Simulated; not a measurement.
# Li(100) with 4 layers of random Li-Ta, 2x2: scattering by chemical disorder

How strongly does chemical disorder scatter in Li(100) with 4 layers of random Li-Ta, 2x2?

Main program and level: unnamed code; plane-wave DFT, PBE, PAW files; ballistic transport by layer matching (Landauer), zero bias; PAW set soft_1.

### Step 1. The starting structure

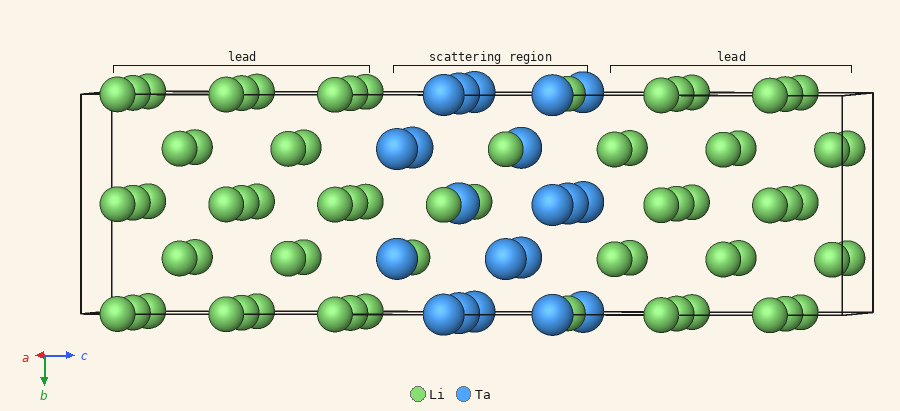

The cell as given, from the side, with the c axis across the page (lithium green, tantalum blue). Some periodic images of atoms are drawn too.

The cell holds 56 atoms: 44 Li and 12 Ta. Cell: a = 7.020 Å, b = 7.020 Å, c = 24.570 Å, α = 90.0°, β = 90.0°, γ = 90.0°. It derives from Li. Regions: lead, 40 atoms (40 Li); scattering region, 16 atoms (12 Ta and 4 Li). The structure is stacked along c, and the current runs across the ab planes.

### Step 2. With 4 alloy layers

In 4 layers a share of 0.75 of the sites is given to Ta at random. The layers about the cell's end stay perfect and serve as the lead. Energies from -0.05 to 0.05 eV in steps of 0.05 eV are too few for the program's thermal sum, so it prints no conductance; for a metal the transmission near the Fermi level serves, at a fraction of the cost.

Contents of input.yaml:

```yaml
crystal:
  lattice:
    - [7.02, 0.0, 0.0]
    - [0.0, 7.02, 0.0]
    - [0.0, 0.0, 24.57]
  atoms:
    - { symbol: Li, position: [0.0, 0.0, 0.0357142857] }
    - { symbol: Li, position: [0.0, 0.5, 0.0357142857] }
    - { symbol: Li, position: [0.5, 0.0, 0.0357142857] }
    - { symbol: Li, position: [0.5, 0.5, 0.0357142857] }
    - { symbol: Li, position: [0.25, 0.25, 0.1071428571] }
    - { symbol: Li, position: [0.25, 0.75, 0.1071428571] }
    - { symbol: Li, position: [0.75, 0.25, 0.1071428571] }
    - { symbol: Li, position: [0.75, 0.75, 0.1071428571] }
    - { symbol: Li, position: [0.0, 0.0, 0.1785714286] }
    - { symbol: Li, position: [0.0, 0.5, 0.1785714286] }
    - { symbol: Li, position: [0.5, 0.0, 0.1785714286] }
    - { symbol: Li, position: [0.5, 0.5, 0.1785714286] }
    - { symbol: Li, position: [0.25, 0.25, 0.25] }
    - { symbol: Li, position: [0.25, 0.75, 0.25] }
    - { symbol: Li, position: [0.75, 0.25, 0.25] }
    - { symbol: Li, position: [0.75, 0.75, 0.25] }
    - { symbol: Li, position: [0.0, 0.0, 0.3214285714] }
    - { symbol: Li, position: [0.0, 0.5, 0.3214285714] }
    - { symbol: Li, position: [0.5, 0.0, 0.3214285714] }
    - { symbol: Li, position: [0.5, 0.5, 0.3214285714] }
    - { symbol: Ta, position: [0.25, 0.25, 0.3928571429] }
    - { symbol: Li, position: [0.25, 0.75, 0.3928571429] }
    - { symbol: Ta, position: [0.75, 0.25, 0.3928571429] }
    - { symbol: Ta, position: [0.75, 0.75, 0.3928571429] }
    - { symbol: Ta, position: [0.0, 0.0, 0.4642857143] }
    - { symbol: Li, position: [0.0, 0.5, 0.4642857143] }
    - { symbol: Ta, position: [0.5, 0.0, 0.4642857143] }
    - { symbol: Ta, position: [0.5, 0.5, 0.4642857143] }
    - { symbol: Ta, position: [0.25, 0.25, 0.5357142857] }
    - { symbol: Ta, position: [0.25, 0.75, 0.5357142857] }
    - { symbol: Li, position: [0.75, 0.25, 0.5357142857] }
    - { symbol: Ta, position: [0.75, 0.75, 0.5357142857] }
    - { symbol: Ta, position: [0.0, 0.0, 0.6071428571] }
    - { symbol: Ta, position: [0.0, 0.5, 0.6071428571] }
    - { symbol: Li, position: [0.5, 0.0, 0.6071428571] }
    - { symbol: Ta, position: [0.5, 0.5, 0.6071428571] }
    - { symbol: Li, position: [0.25, 0.25, 0.6785714286] }
    - { symbol: Li, position: [0.25, 0.75, 0.6785714286] }
    - { symbol: Li, position: [0.75, 0.25, 0.6785714286] }
    - { symbol: Li, position: [0.75, 0.75, 0.6785714286] }
    - { symbol: Li, position: [0.0, 0.0, 0.75] }
    - { symbol: Li, position: [0.0, 0.5, 0.75] }
    - { symbol: Li, position: [0.5, 0.0, 0.75] }
    - { symbol: Li, position: [0.5, 0.5, 0.75] }
    - { symbol: Li, position: [0.25, 0.25, 0.8214285714] }
    - { symbol: Li, position: [0.25, 0.75, 0.8214285714] }
    - { symbol: Li, position: [0.75, 0.25, 0.8214285714] }
    - { symbol: Li, position: [0.75, 0.75, 0.8214285714] }
    - { symbol: Li, position: [0.0, 0.0, 0.8928571429] }
    - { symbol: Li, position: [0.0, 0.5, 0.8928571429] }
    - { symbol: Li, position: [0.5, 0.0, 0.8928571429] }
    - { symbol: Li, position: [0.5, 0.5, 0.8928571429] }
    - { symbol: Li, position: [0.25, 0.25, 0.9642857143] }
    - { symbol: Li, position: [0.25, 0.75, 0.9642857143] }
    - { symbol: Li, position: [0.75, 0.25, 0.9642857143] }
    - { symbol: Li, position: [0.75, 0.75, 0.9642857143] }
kpoints:
  mp_grid: { grid: [3, 3, 1] }
hamiltonian:
  xc: pbe
  pseudopotentials: { kind: paw, paw: { folder: soft_1 } }
scf:
  occupations: { method: fermi_dirac, width: 0.1 }
output:
  transmission: { leads: [[0, 4]], kmesh: [6, 6], e_range: [-0.05, 0.05], de: 0.05 }
  write_potential: true
  write_density: true
  volumetric_format: npy
```

Run with:

```sh
dft run input.yaml --threads 4 --pin off --max-ram 15360MiB --backend cpu --events-out ev --progress --plain --runs-dir out
```

Numbers of over 12 decimals in the logs are rounded to 6 here.

The program printed:

```text
Engine: dft, aarch64-unknown-linux-gnu
Pseudopotentials: kind: paw
Pseudopotential: Li, paw, valence charge 3, recommended cutoff 420 eV (normal), soft_1/Li.paw
Pseudopotential: Ta, paw, valence charge 13, recommended cutoff 420 eV (normal), soft_1/Ta.paw
Functional definition: PBE
  parameter kappa = 0.804
  parameter beta = 0.066725
  exchange = pbe_x(kappa = kappa, mu = beta*pi^2/3)
  correlation = pbe_c(beta = beta)
Crystal: 56 atoms, lattice volume = 1210.819 Å³
Basis set: ecut = 420 eV, 23719 PW (Γ)
Bands: 200, of which v1, the nominal top of the filled ones, is band 144 counted from 1 (143 counted from 0)
Symmetry: 4 space group operations
Space group: C2/m (ITA 12), of the structure as read, at distance tolerance 1.1e-4 Å
k-points: 4 of 9
Non-local potential: Li, projectors of the file, l = 0: 3, l = 1: 2, l = 2: 1
Non-local potential: Ta, projectors of the file, l = 0: 3, l = 1: 2, l = 2: 2, l = 3: 1
PAW form: soft (Blöchl's): semilocal exchange-correlation on the pseudo side does not see the compensation charge
PAW one-centre angular grid: Li, 110 points (default); XC on 96 Gauss nodes
PAW one-centre angular grid: Ta, 590 points (default); XC on 64 Gauss nodes
Initial density: superposition of atomic densities (chi_scale 0.1, normalization cell, long waves of neutral atoms (reshape's long-wave potential 6.25 eV rms, cloud 2.98 Å wide))
Initial wavefunctions: pseudopotential atomic-orbital guess
Functional: x = pbe(κ = 0.804, μ = 0.219515), c = pbe(β = 0.066725)
SCF iter   1: F=—  HF=-128199.132844 eV  |F-HF|=—  |Δ(HF+E_count)|=         —  Δρ=3.67e-2  dr2=1.60e2  ethr=3.10e-3  ⟨swp⟩=11.5  Hψ=4183  notcnv=0  defer=6
preconditioner: auto → Kerker (q_TF=auto, 2.148 Å⁻¹)  [metal: Δε(μ)=0.014 eV  Ē_g=3.396 eV  σ=0.100 eV  W_gap=0.04  n_scr=220 (ndim 8)  ℏωp=10.9 eV  f_vac=0.000  D(μ)=43.87/eV (n_scr^D=340)]
SCF iter   2: F=—  HF=-128192.256401 eV  |F-HF|=—  |Δ(HF+E_count)|=    6.88e0  Δρ=2.03e-2  dr2=1.94e1  ethr=3.10e-3  ⟨swp⟩=3.0  Hψ=1310  notcnv=0  defer=23
SCF iter   3: F=—  HF=-128190.039812 eV  |F-HF|=—  |Δ(HF+E_count)|=    2.22e0  Δρ=4.59e-3  dr2=1.77e0  ethr=3.10e-3  ⟨swp⟩=3.5  Hψ=1627  notcnv=0  defer=27
SCF iter   4: F=—  HF=-128189.962297 eV  |F-HF|=—  |Δ(HF+E_count)|=   7.75e-2  Δρ=1.29e-3  dr2=8.60e-2  ethr=6.15e-4  ⟨swp⟩=2.5  Hψ=873  notcnv=0  defer=26
SCF iter   5: F=—  HF=-128189.961247 eV  |F-HF|=—  |Δ(HF+E_count)|=   1.05e-3  Δρ=3.39e-4  dr2=5.32e-3  ethr=2.99e-5  ⟨swp⟩=2.0  Hψ=941  notcnv=0  defer=26
SCF iter   6: F=—  HF=-128189.961095 eV  |F-HF|=—  |Δ(HF+E_count)|=   1.52e-4  Δρ=1.02e-4  dr2=6.12e-4  ethr=1.85e-6  ⟨swp⟩=2.0  Hψ=983  notcnv=0  defer=26
SCF iter   7: F=—  HF=-128189.961046 eV  |F-HF|=—  |Δ(HF+E_count)|=   4.83e-5  Δρ=2.85e-5  dr2=2.67e-5  ethr=2.12e-7  ⟨swp⟩=2.0  Hψ=1035  notcnv=0  defer=26
SCF iter   8: F=—  HF=-128189.961488 eV  |F-HF|=—  |Δ(HF+E_count)|=   4.42e-4  Δρ=7.35e-6  dr2=3.41e-6  ethr=9.27e-9  ⟨swp⟩=2.0  Hψ=843  notcnv=0  defer=26
SCF iter   9: F=—  HF=-128189.961488 eV  |F-HF|=—  |Δ(HF+E_count)|=   1.48e-7  Δρ=2.40e-6  dr2=1.99e-7  ethr=1.18e-9  ⟨swp⟩=2.0  Hψ=905  notcnv=0  defer=26
SCF iter  10: F=-128189.961488 eV  HF=-128189.961488 eV  |F-HF|=1.07e-8  |Δ(HF+E_count)|=   2.16e-8  Δρ=5.43e-7  dr2=1.43e-8  ethr=3.47e-11  ⟨swp⟩=11.2  Hψ=2702  notcnv=0
SCF 1 converged in 10 iterations: F = -128189.961488 eV  dr2 = 1.43e-8
  greatest PAW one-centre occupation: 1.000 electrons in one spin orbital (limit 2), on the Li atom at site 38 (counted from 0), in its partial waves of l = 0
transmission: 54 of 468 steps passed
transmission: 99 of 468 steps passed
[...]
transmission: 468 of 468 steps passed
SCF converged after 10 iterations
Free energy (F): -128189.961488 eV
Harris-Foulkes:  -128189.961488 eV  (|F-HF|=1.07e-8)
Internal energy: -128188.653671 eV  (E = F + TS)
E sigma→0 (E₀):  -128189.307579 eV
Entropy (-TS):   -1.307817 eV (-23.354 meV/atom)
Fermi energy:    3.769999 eV
--- Per-component energies (eV) ---
  E_band       = -7267.293980
  E_kinetic    = 5309.056079
  E_local      = -72277.834648  (includes V_loc(G=0)·N_el)
  E_nonlocal   = -1007.379990
  E_hartree    = 32954.456691
  E_xc         = -4169.350148
  E_vxc        = -3207.437565  (∫ρ·V_xc dr)
  E_paw        = -100706.159188  (= ΣΔE_a)
  E_vpaw       = -1992.656219  (= ΣTr[D̂ρ^β])
  E_aug_tail   = 0.012346  (compensation charges beyond the density's cutoff)
  E_ewald      = 11708.545187
  E_smearing   = -1.307817  (= −TS)
  E_closure    = -0.000000  (closes the sum)
  Σ components = -128189.961488   (vs F -128189.961488, Δ=0.00e0)
--- Band table (eV) ---
  k-point 0: bands = [... 140 lower, 3.8258, 3.8799, 3.8901, 3.9344, 3.9647, 3.9722, 3.9754, 4.0191, ... 52 higher]
  k-point 1: bands = [... 140 lower, 3.6479, 3.6564, 3.6866, 3.6939, 3.7802, 3.8572, 3.9344, 3.9418, ... 52 higher]
  k-point 2: bands = [... 140 lower, 3.4885, 3.5486, 3.6775, 3.7265, 3.7766, 3.8284, 3.8642, 3.9343, ... 52 higher]
  k-point 3: bands = [... 140 lower, 3.4563, 3.5770, 3.5909, 3.6906, 3.7405, 3.7841, 3.8145, 3.9092, ... 52 higher]
--- Transmission ---
  basis      : 437 plane waves across, 36 finite elements along
  points     : 13, standing for a mesh of 6 x 6
  energies   : 3 from -0.050000 to 0.050000 eV about the Fermi level, 0.050000 eV apart; the leads are filled to 0.000000 eV, and channels, transmission and decay are at 0.000000 eV
  crystal 0  : Li4, at the sites [0, 4], period 1.7550 Å, over 17.55 Å; its Hamiltonian steps by up to 14.6 meV
    offset         : up to 0.0000 Å between an atom of the period and one for which it stands
    channels       : 4.916667e0 a spin
    conductance    : none, the energies end too early or step too widely for 300 K: set another output.transmission.e_range or a lower de, or, where they end at an eighth of basis.ecutwfc, a higher one
  junction   : crystal 0 to crystal 0, 0.70 to 23.51 Å
    transmission   : 2.107593e0 a spin
    conductance    : none, the energies end too early or step too widely for 300 K: set another output.transmission.e_range or a lower de, or, where they end at an eighth of basis.ecutwfc, a higher one
```

Run time: 6.2 min. Hardware: 4 threads of Arm Neoverse V2, shared host; peak memory 4.5 GiB; 20 min of CPU time.

This step gave:

```
free energy                                    : -128189.9615 eV
energy at zero smearing                        : -128189.3076 eV
Fermi energy                                   : 3.770 eV
cell area                                      : 49.28 Å²
transmission per spin nearest the Fermi level  : 2.108
open channels per spin nearest the Fermi level : 4.917
step of the lead's potential                   : 14.6 meV
```

Per spin. Transmission, zone mean against energy, zero at the Fermi level:

```tsv
energy (eV)	transmission, zone mean
-0.0500	2.14
0.0000	2.11
0.0500	2.06
```

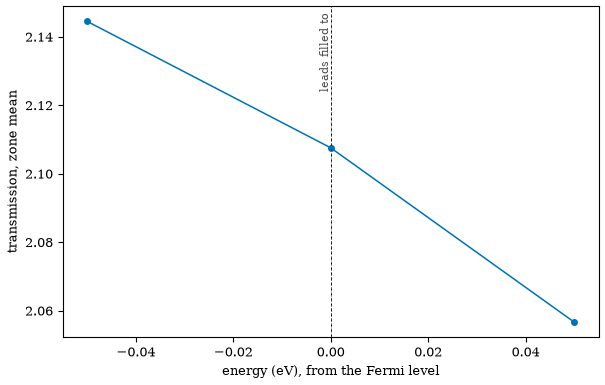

Transmission, zone mean against energy.

Per spin. The open channels, zone mean, lead by energy, zero at the Fermi level:

```tsv
energy (eV)	open channels, zone mean, lead
-0.0500	4.69
0.0000	4.92
0.0500	4.92
```

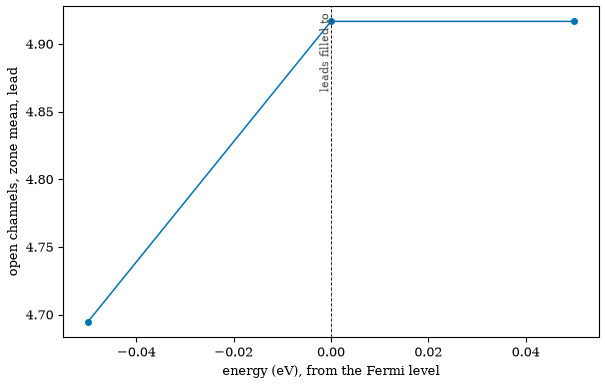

Open channels, zone mean, lead, plotted against energy.

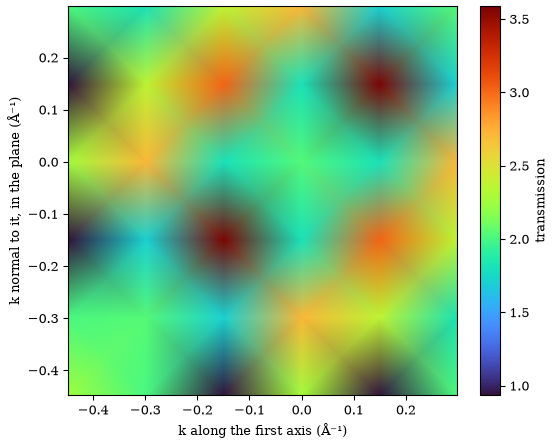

Transmission over k1 and k2. At 0.0000 eV from the Fermi level.

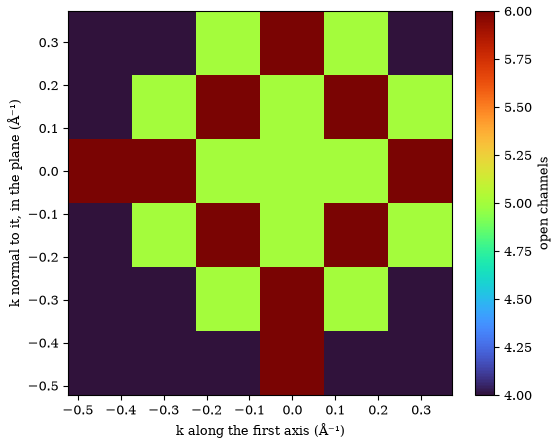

Open channels over k1 and k2. At 0.0000 eV from the Fermi level.

Over the solved energies the transmission per spin lies between 2.06 and 2.14, out of 4.84 channels of the lead on average (up to 4.92).

[end of part 1 of 2]

[Logs are printed without paths, hosts, clocks, repeated set-up lines and the standing remarks that a program may print on its own settings, such as how far it seeks lower states.]

[Hosts, paths, dates, database ids (printed as entryN), source tags and the programs' standing remarks are cut or masked in the printed files.]
